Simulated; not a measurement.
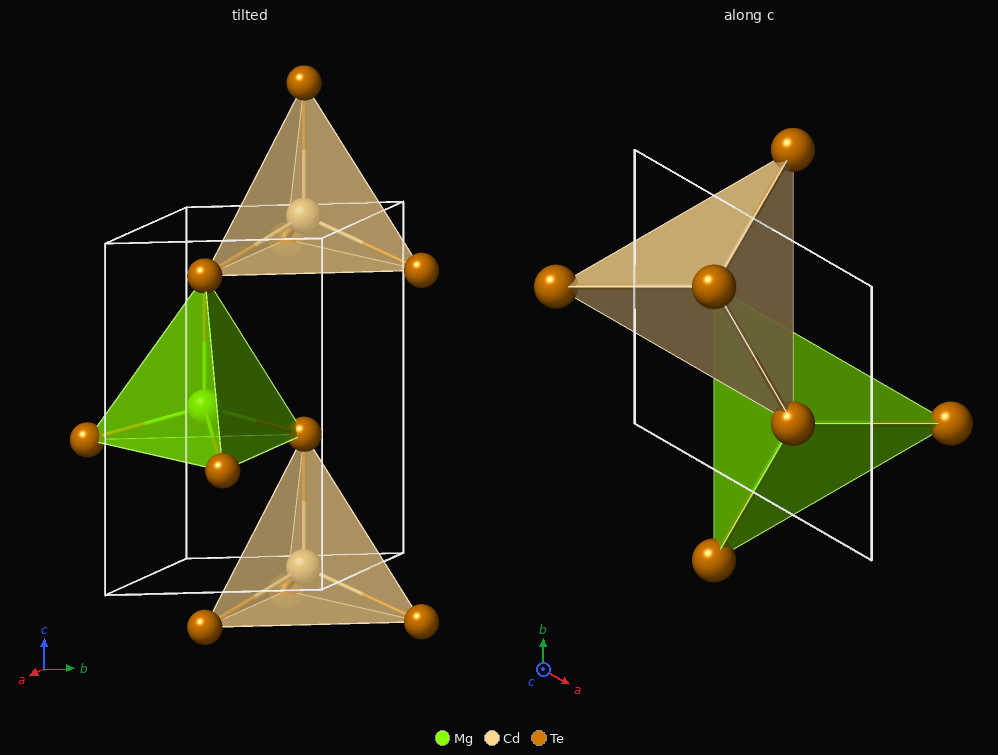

Structure drawing (polyhedral), viewed slightly off an axis and along the c axis. The parallelepiped is the conventional unit cell. Some neighbours outside the box are added.

MgCdTe2, space group P3m1 (No. 156), a = 4.644 Å, b = 4.644 Å, c = 7.576 Å, α = 90.00°, β = 90.00°, γ = 120.00°. Origin of the cell: a structure type filled with these elements by a generator (whether the compound takes this form wasn't checked). Earlier steps of the study, as a rule a relaxation of our own, may have changed the cell and positions, so they can lie some per cent off the listed ones. It went into a calculation with the program.

This one geometry was computed with an electronic-structure code (DFT, plane waves, PAW) at three levels of theory: PBE, PBE with spin-orbit coupling and r2SCAN.

How does the band gap change with the level of theory?

PBE with spin-orbit coupling: a gap of 0.99 eV, direct; PBE: a gap of 1.25 eV, direct; r2SCAN: a gap of 1.76 eV, direct.

Collect the results in a table.

| level | cutoff (eV) | k-mesh of the run's cell | gap (eV) | pressure (GPa) |
| --- | --- | --- | --- | --- |
| PBE | 420 | 6×6×4 | 1.25 | 0.0 |
| PBE with spin-orbit coupling | 420 | 6×6×4 | 0.99 | 0.0 |
| r2SCAN | 500 | 6×6×4 | 1.76 | -0.9 |

Gaps are taken on the k-mesh or band path of each run.

Wall time of the runs with 4 atoms in the input: PBE single point, 59 s; r2SCAN single point, 92 s; PBE single point with spin-orbit coupling, 1.8 min. They ran on one thread of Intel Xeon 6975P-C (Granite Rapids). The times give a sense of scale, and aren't a controlled comparison. The hosts were shared with other jobs. The program was a development build.
